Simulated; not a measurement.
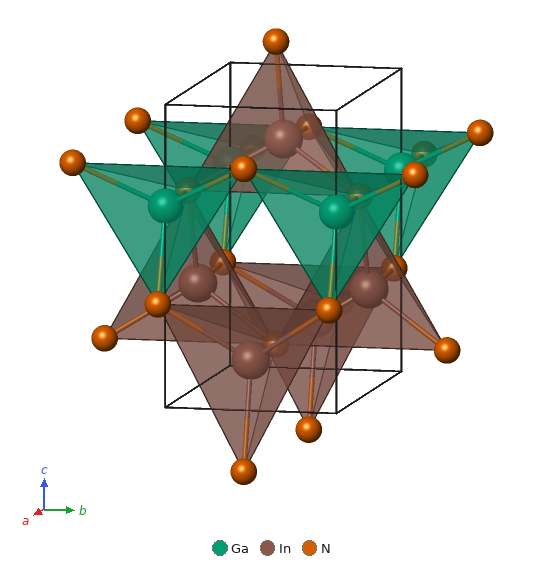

Drawn in the polyhedral manner and seen slightly off an axis. The wireframe shows the conventional unit cell. Some neighbours outside the box are added.

In$_{3}$GaN$_{4}$, space group Pm (No. 6), a = 5.590 Å, b = 3.447 Å, c = 6.003 Å, α = 90.00°, β = 90.09°, γ = 90.00°. Starting structure: a structure type filled with these elements by a generator (whether the compound takes this form wasn't checked). Earlier steps of the study, as a rule a relaxation of our own, may have changed the cell and positions, so they can lie some per cent off the listed ones. It went into a calculation with the program.

This one geometry was computed with an electronic-structure code (DFT, plane waves, PAW) at four levels of theory: HSE06, r2SCAN, PBE with spin-orbit coupling and PBE. It was relaxed beforehand with r2SCAN.

### Which level gives the highest pressure at this volume, and what does that say about its equilibrium volume?

Highest: PBE with spin-orbit coupling (4.3 GPa) and PBE (4.4 GPa), which points to the largest equilibrium volume. Lowest, with the smallest volume: HSE06 (-1.1 GPa). Levels within 0.5 GPa of each other can't be told apart.

### How does the band gap change with the level of theory?

PBE: a gap of 0.05 eV, direct; PBE with spin-orbit coupling: a gap of 0.05 eV, direct; r2SCAN: a gap of 0.34 eV, direct; HSE06: a gap of 1.04 eV, direct.

### Collect the results in a table.

| level | cutoff (eV) | k-mesh of the run's cell | gap (eV) | pressure (GPa) |
| --- | --- | --- | --- | --- |
| HSE06 | 420 | 4×4×4 | 1.04 | -1.1 |
| r2SCAN | 500 | 6×8×4 | 0.34 | 0.0 |
| PBE with spin-orbit coupling | 420 | 6×8×4 | 0.05 | 4.3 |
| PBE | 420 | 6×8×4 | 0.05 | 4.4 |

Gaps are taken on the k-mesh, the band path or extra points of each run.

Time and hardware: 4 timed runs behind this (inputs of 8 atoms) took 17 s to 2.5 min of wall time each, on 4 threads of Arm Neoverse V2. For example: PBE band structure, 17 s; r2SCAN single point, 25 s; HSE06 single point, 2.5 min. Launch command: `dft run input.yaml --threads 4 --pin off --max-ram 6451MiB --backend cpu --events-out ev --progress --plain --runs-dir out`. This isn't a like-for-like benchmark. The hosts were shared, so the times are rough. The program was a development build.
